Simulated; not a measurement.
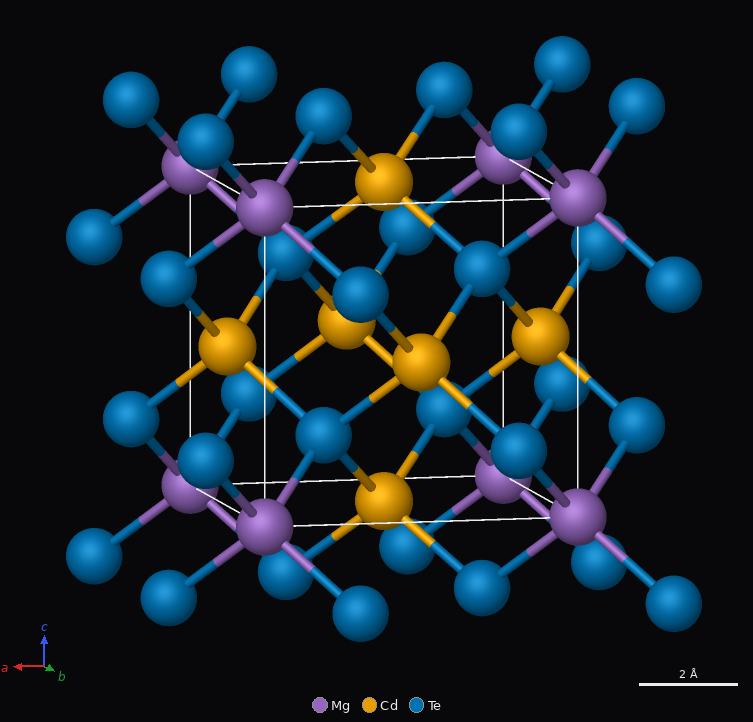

A ball-and-stick picture of a crystal structure, seen from a general direction. The edges of the conventional unit cell are marked. Some neighbours outside the box are added.

MgCd$_{3}$Te$_{4}$, space group P-43m (No. 215), a = 6.59 Å, b = 6.59 Å, c = 6.59 Å, α = 90.00°, β = 90.00°, γ = 90.00°.

Run with DFT PBE, scalar-relativistic, plane waves, PAW and these settings: plane waves to 420 eV, a 4×4×4 k-point grid, Gaussian smearing of 0.02 eV, no spin polarisation.

### Is it conducting or gapped at this level?

A semiconductor at this level, with a gap of 1.00 eV on the k-mesh (the true edges may lie between mesh points, so the gap can be somewhat smaller).

Its origin is a structure type filled with these elements by a generator (whether the compound takes this form wasn't checked). What is shown is the relaxed result from DFT PBE, scalar-relativistic, plane waves, PAW.

The PBE cell relaxation behind this (8 atoms in its input) took 68 s (wall time) on one thread of Intel Xeon Platinum 8375C (Ice Lake), with a peak memory of 0.62 GiB. The host was shared, so the time is rough. The program was a development build.
